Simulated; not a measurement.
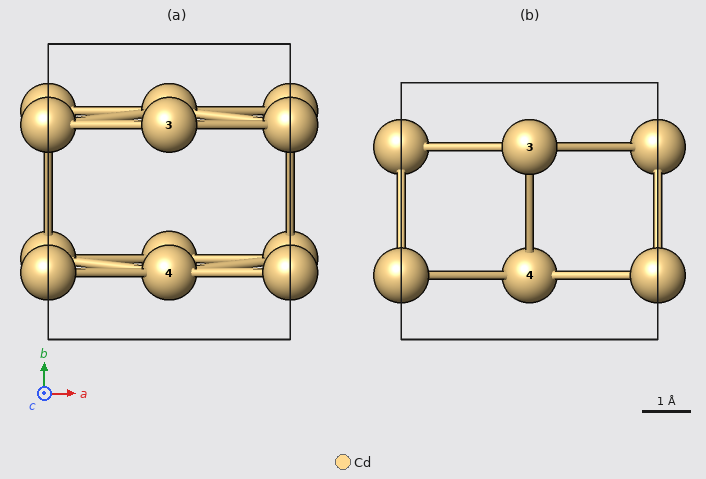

The structure of crystalline Cd (built on the alpha-gallium_64 type) before (left) and after (right) a relaxation, at one scale.

A ball-and-stick model of the conventional cell (2 times the calculation's cell), seen along the c axis. Lengths and directions refer to the drawn axes.

Case: alpha-gallium type (Cmce, No. 64).

Computed with DFT PBEsol, scalar-relativistic, plane waves, PAW.

The input:
```yaml
crystal:
  lattice:
    - [2.5528350409, -3.1175007902, 0.0]
    - [2.5528350409, 3.1175007902, 0.0]
    - [0.0, 0.0, 5.6434176636]
  atoms:
    - { symbol: Cd, position: [0.2265963597, 0.7734036403, 0.1249186293] }
    - { symbol: Cd, position: [0.7265963597, 0.2734036403, 0.3750813707] }
    - { symbol: Cd, position: [0.7734036403, 0.2265963597, 0.8750813707] }
    - { symbol: Cd, position: [0.2734036403, 0.7265963597, 0.6249186293] }
basis:
  ecutwfc: 420
kpoints:
  mp_grid: { grid: [12, 12, 8] }
hamiltonian:
  xc: pbesol
scf:
  occupations: { method: gaussian, width: 0.1 }
output:
  forces: true
  stress: true
  eigenvalues: true
relax:
  adjacent_minimum: "off"
  f_tol: 0.01
  max_steps: 80
  cell: { stress_tol: 0.05 }
```

> What changed between the two?

Over 6 accepted moves (10 points after the start) the energy falls by 35.0 meV per atom. Largest force component: 0.0094 eV/Å at the start, 0.00076 eV/Å at the end. Pressure: 0.28 GPa at the start and −0.02 GPa at the end. The line search rejected the trial steps at points 3, 6, 8 of the run, counted from 0. At 1 point the geometry stayed and the basis and grid were re-selected for the new cell (energy shift of 0.1 meV per atom at most each time). The largest moves relative to the cell, 0.13 Å, are those of Cd1, Cd2, Cd3 and Cd4. Cd1 goes along −b. The drawn cell changes as follows: a 5.106 → 5.412 Å (+6.0 %), b 6.235 → 5.416 Å (−13.1 %), c 5.643 → 5.821 Å (+3.1 %); the volume changes by −5.0 %. Near-neighbour distances that change, for instance: Cd1–Cd3 3.689 → 3.075 Å, Cd1–Cd2 3.422 → 3.074 Å, Cd1–Cd2 (another image) 2.917 → 3.073 Å, Cd1–Cd3 (another image) 2.931 → 3.073 Å. The space group (tolerance 0.01 Å) goes from Cmce (No. 64) to I4/mmm (No. 139). The run took of the order of 5 core-minutes on a shared host.
